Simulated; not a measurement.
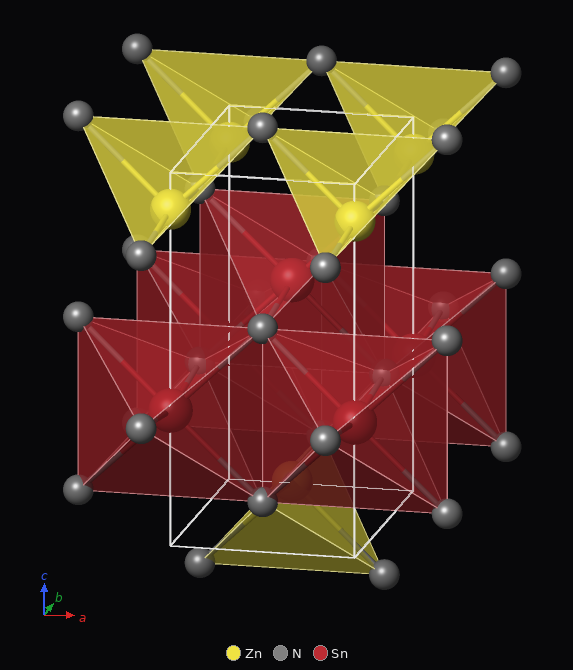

View slightly off an axis, drawn as a polyhedral model. The conventional unit cell is drawn as a box. Some atoms of the next cells are drawn as well.

ZnSnN2, space group Pmmn (No. 59), a = 3.210 Å, b = 4.292 Å, c = 6.580 Å, α = 90.00°, β = 90.00°, γ = 90.00°. The model was built from a structure type filled with these elements by a generator (whether the compound takes this form wasn't checked). Earlier steps of the study may have refined or changed the cell and positions. The program was used for an electronic-structure calculation on it.

This one geometry was computed with an electronic-structure code (DFT, plane waves, PAW) at five levels of theory: PBE, PBE0, HSE06, PBE with spin-orbit coupling and r2SCAN. It was relaxed beforehand with r2SCAN.

Question: Which level gives the highest pressure at this volume, and what does that say about its equilibrium volume?

Answer: Highest: PBE (6.5 GPa) and PBE with spin-orbit coupling (6.4 GPa), which points to the largest equilibrium volume. Lowest, with the smallest volume: PBE0 (-1.8 GPa) and HSE06 (-1.6 GPa). Levels within 0.5 GPa of each other can't be told apart.

Question: How does the band gap change with the level of theory?

Answer: PBE with spin-orbit coupling: a gap of 0.52 eV, indirect; PBE: a gap of 0.53 eV, indirect; r2SCAN: a gap of 0.94 eV, indirect; HSE06: a gap of 1.67 eV, indirect; PBE0: a gap of 2.34 eV, indirect.

Question: Collect the results in a table.

Answer:
| level | cutoff (eV) | k-mesh of the run's cell | gap (eV) | pressure (GPa) |
| --- | --- | --- | --- | --- |
| PBE | 420 | 8×6×4 | 0.53 | 6.5 |
| PBE0 | 420 | 4×4×2 | 2.34 | -1.8 |
| HSE06 | 420 | 4×4×2 | 1.67 | -1.6 |
| PBE with spin-orbit coupling | 420 | 8×6×4 | 0.52 | 6.4 |
| r2SCAN | 500 | 8×6×4 | 0.94 | 0.0 |

Gaps are taken on the k-mesh, the band path or extra points of each run.

Time and hardware: 5 timed runs behind this (inputs of 8 atoms) took 7.2 to 52 s of wall time each (median 12 s), on 2 threads of AMD EPYC 7R13 (Zen 3), plus one NVIDIA H100 GPU for 3 of the runs. Of these: PBE band structure, 9.6 s on 2 threads; r2SCAN single point, 12 s on 2 threads; HSE06 single point, 46 s on one NVIDIA H100 GPU, with 2 threads; PBE0 single point, 52 s on one NVIDIA H100 GPU, with 2 threads. The times give a sense of scale, and aren't a controlled comparison. The hosts were shared with other jobs. The program was a development build.
